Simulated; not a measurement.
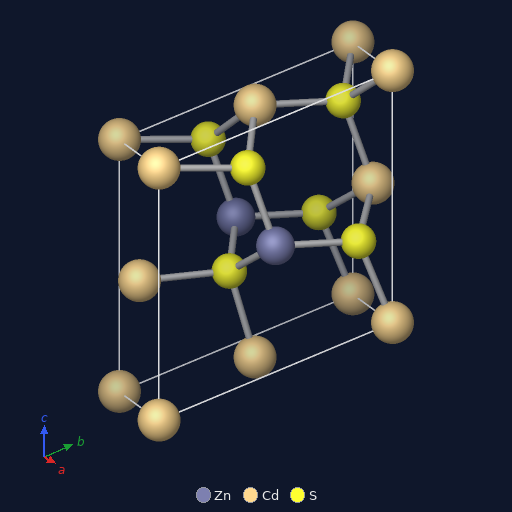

System: ZnCd₃S₄, space group Amm2 (No. 38) (cell built by us, not taken from a database). The picture shows the cell.

Input file:
```
crystal:
  lattice:
    - [4.0940235127, 0.0, 0.0]
    - [0.0, 4.1072915975, 5.8210686159]
    - [0.0, -4.1072915975, 5.8210686159]
  atoms:
    - { symbol: Zn, position: [0.0, 0.5002261014, 0.5002261014] }
    - { symbol: Cd, position: [0.0, 0.0014304017, 0.0014304017] }
    - { symbol: Cd, position: [0.5, 0.497437768, 0.0026280853] }
    - { symbol: Cd, position: [0.5, 0.0026280853, 0.497437768] }
    - { symbol: S, position: [0.5, 0.3870085031, 0.3870085031] }
    - { symbol: S, position: [0.0, 0.8556654738, 0.3810021698] }
    - { symbol: S, position: [0.0, 0.3810021698, 0.8556654738] }
    - { symbol: S, position: [0.5, 0.874601497, 0.874601497] }
basis:
  ecutwfc: 420
kpoints:
  mp_grid: { grid: [8, 4, 4] }
hamiltonian:
  xc: pbe
scf:
  occupations: { method: fixed }
output:
  forces: true
  stress: true
  eigenvalues: true
  polarization: {}
elastic:
  mode: relaxed_ion
  stencil: two_point
```

Run as:
```bash
dft run input.yaml --threads 4 --pin off --max-ram 8192MiB --backend cpu --events-out ev --progress --plain --runs-dir out
```

Computed with an electronic-structure code: elastic stress-strain coefficients at zero temperature from small strains of the given cell, Voigt order xx yy zz yz xz xy, Cartesian axes of the cell vectors; plane waves with PAW datasets, Γ-centred k mesh. Level: PBE, no spin polarisation.

```json
{"setting": "wave cutoff", "value": "420 eV"}
{"setting": "k mesh", "value": "8×4×4"}
{"setting": "occupations", "value": "fixed"}
{"setting": "ions", "value": "relaxed"}
{"setting": "strain amplitude", "value": "0.002"}
```

Describe the result: the stiffness matrix in Voigt order.

All six eigenvalues of the matrix are positive (the least is 11.6 GPa), so the crystal is mechanically stable. Over all directions E runs from 33 to 75 GPa, a ratio of 2.3. E is 55 GPa along x, 57 GPa along y and 33 GPa along z, and 52 GPa along the body diagonal x + y + z. The Hill averages are K = 56 GPa and G = 20 GPa, Poisson's ratio 0.34; K/G = 2.81.

Stiffness matrix C (GPa), Voigt order:
```json
{"": "xx", "xx": "86.3", "yy": "30.9", "zz": "47.8", "yz": "0.0", "xz": "0.0", "xy": "0.0"}
{"": "yy", "xx": "30.9", "yy": "90.8", "zz": "49.3", "yz": "0.0", "xz": "0.0", "xy": "0.0"}
{"": "zz", "xx": "47.8", "yy": "49.3", "zz": "72.4", "yz": "0.0", "xz": "0.0", "xy": "0.0"}
{"": "yz", "xx": "0.0", "yy": "0.0", "zz": "0.0", "yz": "29.1", "xz": "0.0", "xy": "0.0"}
{"": "xz", "xx": "0.0", "yy": "0.0", "zz": "0.0", "yz": "0.0", "xz": "28.5", "xy": "0.0"}
{"": "xy", "xx": "0.0", "yy": "0.0", "zz": "0.0", "yz": "0.0", "xz": "0.0", "xy": "11.6"}
```

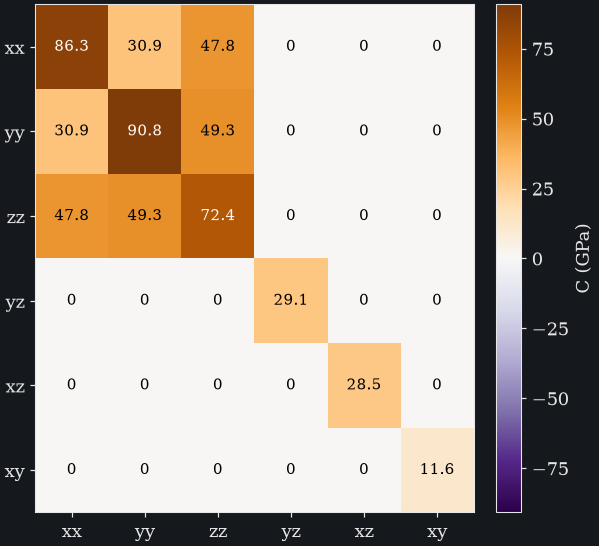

Timing: the PBE elastic-constant run behind this (8 atoms in its input) took 19 min on 4 threads of Arm Neoverse V1, with a peak memory of 1 GiB. The host was shared, so the time is rough. The program was a development build.
